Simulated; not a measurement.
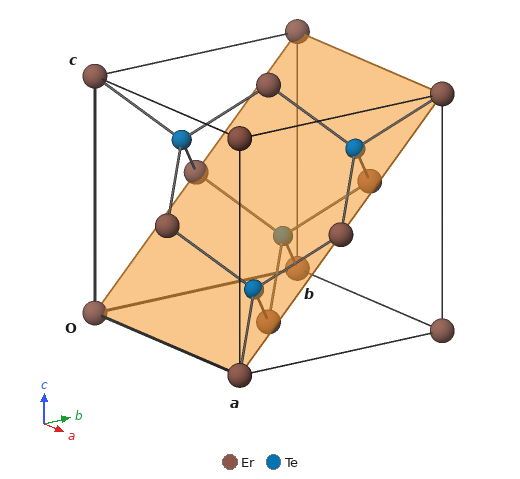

Every member of one family of equally spaced planes, hx + ky + lz = a whole number, that cuts the unit cell is shaded (one member passes through the origin O). Crystal: ErTe, the input geometry of an electronic-structure calculation (not necessarily at equilibrium); the starting structure was generated, so it need not be a known form of this composition. All values are computed from the atomic coordinates in the standard setting (tolerance 0.002 Å).

a = 6.938 Å, b = 6.938 Å, c = 6.938 Å, α = 90.00°, β = 90.00°, γ = 90.00°.

Which (hkl) family is drawn?

Answer. (0 1 −1); the opposite sign names the same planes. The member next to the origin meets the axes a never, b at 1, c at −1.

What is the spacing?

Answer. d = 4.906 Å.

Which atoms of the cell lie in these planes (within 0.03 Å)?

Answer. 2 of the 4 Er, 2 of the 4 Te.

The space group is F-43m (No. 216). How many reflections hkl are equivalent to this one (itself included), and does it occur?

Answer. 12 reflections are equivalent in the Laue class m-3m. The reflection is systematically absent, by the centring.

Timing: the calculation behind this (2 atoms in its input, 3 SCF iterations) needed 23 s of wall time on 4 threads (processor not recorded). The program was a development build.
